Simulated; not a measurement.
**Band-structure calculation of Ba**

System: Ba (1 atom in the cell).
Method: DFT, PBE, all-electron LAPW, scalar-relativistic, no spin polarisation.

Figures and captions count atoms from 1; the log counts them from 0 in places.

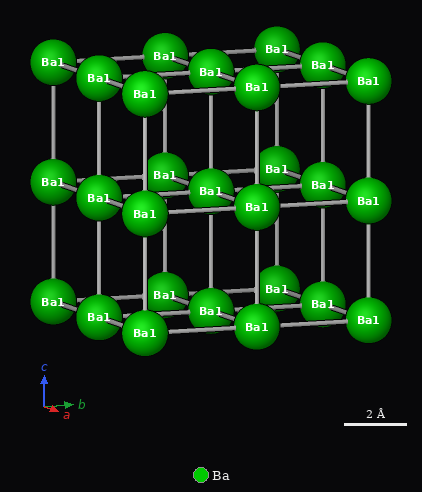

The structure as given in the input (ball-and-stick view of the cell of the calculation, repeated 2 × 2 × 2, seen slightly off an axis; atoms are numbered from 1 in the order of the input). An atom can appear more than once, as a periodic image.

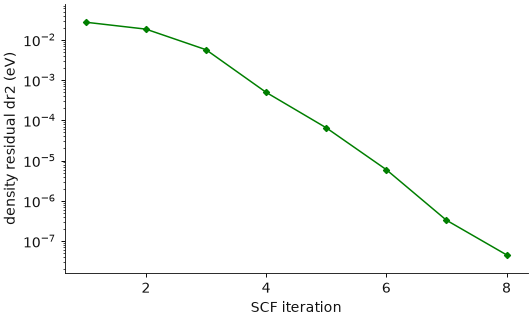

Convergence of the self-consistent field: density residual dr2 against the SCF iteration. The residual falls at every step.

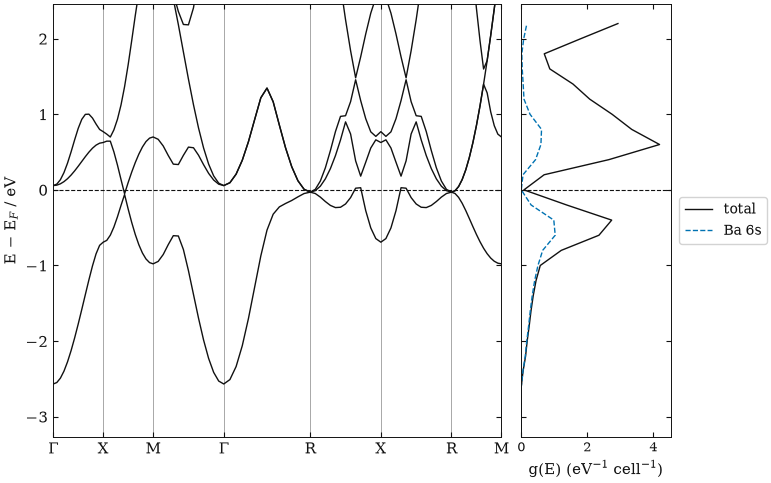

Band structure along Γ–X–M–Γ–R–X–R–M and density of states (projected on atomic shells), with energies from the Fermi level.

The input that produced these results follows, with the program's output.

**Input file**
```yaml
crystal:
  lattice:
    - [3.9549093763, 0.0, 0.0]
    - [0.0, 3.9549093763, 0.0]
    - [0.0, 0.0, 3.9549093763]
  atoms:
    - { symbol: Ba, position: [0.0, 0.0, 0.0] }
kpoints:
  mp_grid: { grid: [9, 9, 9] }
  band_path:
    path:
      - [0.0, 0.0, 0.0]
      - [0.0, 0.5, 0.0]
      - [0.5, 0.5, 0.0]
      - [0.0, 0.0, 0.0]
      - [0.5, 0.5, 0.5]
      - [0.0, 0.5, 0.0]
      - [0.5, 0.5, 0.5]
      - [0.5, 0.5, 0.0]
    npoints: 14
scf:
  occupations: { method: fermi_dirac, width: 0.08 }
hamiltonian:
  xc: pbe
  pseudopotentials: { kind: all_electron, lapw: { basis_error: 0.001 } }
output:
  forces: true
  stress: true
  eigenvalues: true
  populations: true
  dos: { projected: true, de: 0.2, e_range: [-14, 8] }
```

Launched with:
```bash
dft run input.yaml --threads 1 --pin off --max-ram 2048MiB --backend cpu --events-out ev --progress --plain --runs-dir out
```

**Log**
```
Ba: projections on atomic orbitals take those of the free atom 1s2 2s2 2p6 3s2 3p6 3d10 4s2 4p6 4d10 5s2 5p6 6s2, of charge +0.00 (hamiltonian.pseudopotentials.projection_atoms)
LAPW: plane waves up to 4.954 Å⁻¹, error target 1.0e-3 eV per atom; small_component_spin mean_spin; Ba in spheres of 1.977 Å, 26 of its electrons in bands, Dirac shells [] (how accurate: hamiltonian.pseudopotentials.lapw.basis_error, Limitations)
Engine: dft, aarch64-unknown-linux-gnu
Pseudopotentials: kind: all_electron
Pseudopotential: Ba, LAPW, valence charge 26, lapw/all_electron/scalar/gaussian/Ba, Koelling and Harmon's equation, gaussian nucleus
Functional definition: PBE
  parameter kappa = 0.804
  parameter beta = 0.06672455060314922
  exchange = pbe_x(kappa = kappa, mu = beta*pi^2/3)
  correlation = pbe_c(beta = beta)
Crystal: 1 atoms, lattice volume = 61.860 Å³
Basis set: ecut = 93.49921210364172 eV, 123 PW (Γ), exchange–correlation at level 2
Bands: 17, of which v1, the nominal top of the filled ones, is band 13 counted from 1 (12 counted from 0)
Symmetry: 48 space group operations
Space group: Pm-3m (ITA 221), of the structure as read, at distance tolerance 4.0e-5 Å
k-points: 35 of 729
Non-local potential: Ba, projectors of the file, none
Initial density: superposition of atomic densities (chi_scale 0.1, normalization cell)
Initial wavefunctions: plane waves of lowest kinetic energy (no species holds an atomic orbital)
Functional: x = pbe(κ = 0.804, μ = 0.2195149727645171), c = pbe(β = 0.06672455060314922)
iter 1 solved again at ethr=1.05e-4 eV; its pass at ethr=1.00e-1 eV (dr2=2.73e-2 eV) is discarded
SCF iter   1: F=—  HF=-221371.976840 eV  |F-HF|=—  |Δ(HF+E_count)|=         —  Δρ=4.38e-3  dr2=2.73e-2  ethr=1.05e-4  ⟨swp⟩=4.3  Hψ=4044  notcnv=0
preconditioner: auto → Kerker (q_TF=auto, 2.361 Å⁻¹)  [metal: Δε(μ)=0.109 eV  Ē_g=2.681 eV  σ=0.080 eV  W_gap=0.33  n_scr=18 (ndim 8)  ℏωp=6.7 eV  f_vac=0.000  D(μ)=0.75/eV (n_scr^D=0)]
SCF iter   2: F=—  HF=-221371.982707 eV  |F-HF|=—  |Δ(HF+E_count)|=   5.87e-3  Δρ=3.46e-3  dr2=1.84e-2  ethr=1.05e-4  ⟨swp⟩=2.0  Hψ=1963  notcnv=0
SCF iter   3: F=—  HF=-221371.988728 eV  |F-HF|=—  |Δ(HF+E_count)|=   6.02e-3  Δρ=1.72e-3  dr2=5.67e-3  ethr=7.10e-5  ⟨swp⟩=2.0  Hψ=1961  notcnv=0
iter 4 solved again at ethr=1.92e-6 eV; its pass at ethr=2.18e-5 eV (dr2=5.00e-4 eV) is discarded
SCF iter   4: F=—  HF=-221371.988082 eV  |F-HF|=—  |Δ(HF+E_count)|=   6.46e-4  Δρ=5.00e-4  dr2=4.95e-4  ethr=1.92e-6  ⟨swp⟩=2.0  Hψ=3167  notcnv=0
SCF iter   5: F=—  HF=-221371.987881 eV  |F-HF|=—  |Δ(HF+E_count)|=         —  Δρ=2.46e-4  dr2=6.53e-5  ethr=1.90e-6  ⟨swp⟩=2.0  Hψ=1962  notcnv=0
the basis was enlarged: its passes take 136.5 KiB over the memory plan, 1 of 1 planned eigensolver slots
SCF iter   6: F=—  HF=-221371.987926 eV  |F-HF|=—  |Δ(HF+E_count)|=   4.55e-5  Δρ=6.37e-5  dr2=5.96e-6  ethr=2.51e-7  ⟨swp⟩=3.0  Hψ=2034  notcnv=0
SCF iter   7: F=—  HF=-221371.987926 eV  |F-HF|=—  |Δ(HF+E_count)|=   1.04e-7  Δρ=1.77e-5  dr2=3.31e-7  ethr=2.29e-8  ⟨swp⟩=3.0  Hψ=2036  notcnv=0
SCF iter   8: F=-221371.987926 eV  HF=-221371.987926 eV  |F-HF|=4.48e-8  |Δ(HF+E_count)|=   1.51e-7  Δρ=7.68e-6  dr2=4.57e-8  ethr=1.27e-9  ⟨swp⟩=2.0  Hψ=1964  notcnv=0
SCF 1 converged in 8 iterations: F = -221371.987926 eV  dr2 = 4.57e-8
NSCF: frozen V_eff on 99 k-points
SCF converged after 8 iterations
Free energy (F): -221371.987926 eV
Harris-Foulkes:  -221371.987926 eV  (|F-HF|=4.48e-8)
Internal energy: -221371.969158 eV  (E = F + TS)
E sigma→0 (E₀):  -221371.978542 eV
Entropy (-TS):   -0.018768 eV (-18.768 meV/atom)
Fermi energy:    7.770988 eV
--- Per-component energies (eV) ---
  E_band       = -1849.867289
  E_kinetic    = 235876.411444
  E_xc         = -5392.715655
  E_electrostatic = -451855.664947  (all electrons and nuclei)
  E_smearing   = -0.018768  (= −TS)
  E_closure    = 0.000000  (closes the sum)
  E_atoms      = -221370.400070  (free atoms, spherical and without spin; not in F)
  Σ components = -221371.987926   (vs F -221371.987926, Δ=0.00e0)
  Basis errors (estimates in eV, not in F): energy 4.1e-4 per atom: plane waves 3.7e-4 (2.0e-4 summed), levels above the bands 2.2e-17, relativity 1.1e-8, radial functions 4.3e-5, core shells 5.9e-8; eigenvalues (radial functions only) 1.0e-6; not estimated: angular momenta, meshes, grids; target (lapw.basis_error) 1.0e-3; muffin-tin radii Ba 1.977 Å
--- Forces (eV/Å), atoms counted from 1 ---
  atom   1  Ba    -0.00000000     0.00000000    -0.00000000
  max |Σ_I F_I| component: 1.48e-31 eV/Å
--- Stress (GPa, compression-positive) ---
       -0.010829       0.000000       0.000000
        0.000000      -0.010829       0.000000
        0.000000       0.000000      -0.010829
  P = ⅓ Tr σ = -0.0108 GPa (-0.108 kbar)
--- Band table (eV; the first three rows and the last of 35) ---
  k-point 0: bands = ["-168.4201", "-168.4201", "-168.4201", "-77.2009", "-77.2009", "-77.1915", "-77.1915", "-77.1915", "-21.3762", "-6.2166", "-6.2166", "-6.2166", "5.2036", "7.8278", "7.8278", "12.6205", "12.6205"]
  k-point 1: bands = ["-168.4201", "-168.4201", "-168.4201", "-77.2009", "-77.2009", "-77.1915", "-77.1915", "-77.1915", "-21.3695", "-6.3057", "-6.2090", "-6.2090", "5.3854", "7.8837", "8.0117", "12.0877", "12.0877"]
  k-point 2: bands = ["-168.4201", "-168.4201", "-168.4201", "-77.2009", "-77.2009", "-77.1915", "-77.1915", "-77.1915", "-21.3523", "-6.5220", "-6.1897", "-6.1897", "5.8535", "8.0357", "8.4688", "11.3320", "11.3320"]
  k-point 34: bands = ["-168.4201", "-168.4201", "-168.4201", "-77.2009", "-77.2009", "-77.1915", "-77.1915", "-77.1915", "-21.2118", "-6.7123", "-6.7093", "-6.7093", "7.6998", "7.8332", "7.8332", "11.3900", "12.8299"]
--- Löwdin populations: 1 site ---
  site symbol       q [e]
     0     Ba     55.0399
  spilling = 0.017144 (of n_electrons = 56.000000)
```

**File dos.tsv**
```
# E-E_F[eV]	g_bin_mean(E)[states/eV]	N(E)
# format = dft-dos/2
# fermi_ev = 7.770988
# fermi_mp_grid = 9 9 9
# fermi_mp_shift = 0 0 0
# g_bin_mean(E): the states in a bin one row spacing wide, centred on E, divided by that spacing. States that the method places at a single energy (under output.dos.method: tetrahedron, those of a tetrahedron whose four corners have one energy) are counted whole in the row whose bin holds that energy (on the edge of two bins, in the lower row). The sum of g_bin_mean over a run of rows, times the row spacing, is the number of states from half a spacing under the first of them to half a spacing over the last (a plain sum, not the trapezoid rule).
-14.000000	9.490063e0	2.284473e1
-13.800000	3.516172e-1	2.400000e1
-13.600000	0.000000e0	2.400000e1
-13.400000	0.000000e0	2.400000e1
-13.200000	0.000000e0	2.400000e1
-13.000000	0.000000e0	2.400000e1
-12.800000	0.000000e0	2.400000e1
-12.600000	0.000000e0	2.400000e1
-12.400000	0.000000e0	2.400000e1
-12.200000	0.000000e0	2.400000e1
-12.000000	0.000000e0	2.400000e1
-11.800000	0.000000e0	2.400000e1
-11.600000	0.000000e0	2.400000e1
-11.400000	0.000000e0	2.400000e1
-11.200000	0.000000e0	2.400000e1
-11.000000	0.000000e0	2.400000e1
-10.800000	0.000000e0	2.400000e1
-10.600000	0.000000e0	2.400000e1
-10.400000	0.000000e0	2.400000e1
-10.200000	0.000000e0	2.400000e1
-10.000000	0.000000e0	2.400000e1
-9.800000	0.000000e0	2.400000e1
-9.600000	0.000000e0	2.400000e1
-9.400000	0.000000e0	2.400000e1
-9.200000	0.000000e0	2.400000e1
-9.000000	0.000000e0	2.400000e1
-8.800000	0.000000e0	2.400000e1
-8.600000	0.000000e0	2.400000e1
-8.400000	0.000000e0	2.400000e1
-8.200000	0.000000e0	2.400000e1
-8.000000	0.000000e0	2.400000e1
-7.800000	0.000000e0	2.400000e1
-7.600000	0.000000e0	2.400000e1
-7.400000	0.000000e0	2.400000e1
-7.200000	0.000000e0	2.400000e1
-7.000000	0.000000e0	2.400000e1
-6.800000	0.000000e0	2.400000e1
-6.600000	0.000000e0	2.400000e1
-6.400000	0.000000e0	2.400000e1
-6.200000	0.000000e0	2.400000e1
-6.000000	0.000000e0	2.400000e1
-5.800000	0.000000e0	2.400000e1
-5.600000	0.000000e0	2.400000e1
-5.400000	0.000000e0	2.400000e1
-5.200000	0.000000e0	2.400000e1
-5.000000	0.000000e0	2.400000e1
-4.800000	0.000000e0	2.400000e1
-4.600000	0.000000e0	2.400000e1
-4.400000	0.000000e0	2.400000e1
-4.200000	0.000000e0	2.400000e1
-4.000000	0.000000e0	2.400000e1
-3.800000	0.000000e0	2.400000e1
-3.600000	0.000000e0	2.400000e1
-3.400000	0.000000e0	2.400000e1
-3.200000	0.000000e0	2.400000e1
-3.000000	0.000000e0	2.400000e1
-2.800000	0.000000e0	2.400000e1
-2.600000	9.356383e-4	2.400000e1
-2.400000	5.402918e-2	2.400287e1
-2.200000	1.310927e-1	2.402320e1
-2.000000	1.793836e-1	2.405355e1
-1.800000	2.406502e-1	2.409586e1
-1.600000	2.956777e-1	2.414920e1
-1.400000	3.624570e-1	2.421485e1
-1.200000	4.481109e-1	2.429486e1
-1.000000	5.758885e-1	2.439659e1
-0.800000	1.212628e0	2.456078e1
-0.600000	2.353696e0	2.491209e1
-0.400000	2.740120e0	2.542841e1
-0.200000	1.377747e0	2.595639e1
0.000000	8.179933e-2	2.600000e1
0.200000	6.933929e-1	2.604848e1
0.400000	2.654937e0	2.635965e1
0.600000	4.189707e0	2.714802e1
0.800000	3.346661e0	2.781430e1
1.000000	2.752209e0	2.854581e1
1.200000	2.074752e0	2.893782e1
1.400000	1.566735e0	2.933507e1
1.600000	8.649280e-1	2.955938e1
1.800000	6.973650e-1	2.970770e1
2.000000	1.804800e0	2.990968e1
2.200000	2.929028e0	3.051902e1
2.400000	2.035385e0	3.094343e1
2.600000	1.713429e0	3.129939e1
2.800000	1.554006e0	3.162379e1
3.000000	2.659428e0	3.199888e1
3.200000	3.327487e0	3.268739e1
3.400000	2.186542e0	3.323830e1
3.600000	9.867886e-1	3.354387e1
3.800000	5.791640e-1	3.367953e1
4.000000	4.542071e-1	3.378246e1
4.200000	3.995992e-1	3.386419e1
4.400000	2.527550e-1	3.393338e1
4.600000	1.487636e-1	3.397254e1
4.800000	4.186760e-2	3.399065e1
5.000000	3.184637e-2	3.399606e1
5.200000	0.000000e0	3.400000e1
5.400000	0.000000e0	3.400000e1
5.600000	0.000000e0	3.400000e1
5.800000	0.000000e0	3.400000e1
6.000000	0.000000e0	3.400000e1
6.200000	0.000000e0	3.400000e1
6.400000	0.000000e0	3.400000e1
6.600000	0.000000e0	3.400000e1
6.800000	0.000000e0	3.400000e1
7.000000	0.000000e0	3.400000e1
7.200000	0.000000e0	3.400000e1
7.400000	0.000000e0	3.400000e1
7.600000	0.000000e0	3.400000e1
7.800000	0.000000e0	3.400000e1
8.000000	0.000000e0	3.400000e1
```

**File populations.tsv**
```
# site	symbol	l	j	q
# orbitals = lowdin
# n_electrons = 56.000000
# spilling = 0.017144
# projection_atom_Ba: 1s2 2s2 2p6 3s2 3p6 3d10 4s2 4p6 4d10 5s2 5p6 6s2
0	Ba	0_1S	-	2.000000
0	Ba	0_2S	-	1.999992
0	Ba	0_3S	-	1.999889
0	Ba	0_4S	-	1.998747
0	Ba	0_5S	-	1.980108
0	Ba	0_6S	-	1.078550
0	Ba	1_2P	-	6.000000
0	Ba	1_3P	-	5.999999
0	Ba	1_4P	-	5.999912
0	Ba	1_5P	-	5.982759
0	Ba	2_3D	-	10.000000
0	Ba	2_4D	-	9.999984
```

**Summary**

- outcome: converged
- space group (tolerance 0.01 Å): Pm-3m (221)
- electrons in bands (core shells apart): 26
- free energy: −221371.9879 eV
- Fermi energy: 7.771 eV
- pressure: −0.01 GPa
- largest force (length of the vector): under 0.001 eV/Å
- hardware: 1 thread of Arm Neoverse V2, 112 GiB of memory available, shared host
- wall time: 5.5 s
- peak memory: 0.22 GiB
